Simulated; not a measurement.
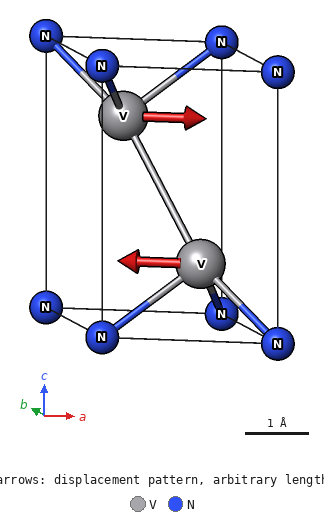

The lowest optical mode of a crystal of V2N (a generated structure), space group P-3m1 (No. 164), at the zone centre. The red arrows give the relative displacements of the atoms. The picture is a ball-and-stick view of the cell of the calculation, seen slightly off an axis.

Level of theory: DFT PBE, scalar-relativistic, plane waves, PAW. Settings: plane-wave cutoff 420 eV; k-point mesh 18 × 18 × 10; occupations fermi dirac; smearing width 0.15 eV; no spin polarisation.

The frequencies depend somewhat on the k-mesh and the smearing.

Question: Is the structure stable against all modes at this point?

Answer: Yes: this softest mode has a real frequency, and so have all others here. That speaks for this wave vector alone: the rest of the zone isn't judged here. This is the E_g mode (doubly degenerate; one member of the set is drawn) at 213 cm⁻¹, the lowest optical level, Raman-active by symmetry. The N atoms stay at rest; atoms of one kind move against one another, with no net shift of their sublattice.

Run time: the PBE phonon run behind this took 7.9 min on one thread of Intel Xeon Platinum 8259CL (Skylake/Cascade Lake), with a peak memory of 2.1 GiB. The host was shared, so the time is rough. The program was a development build.
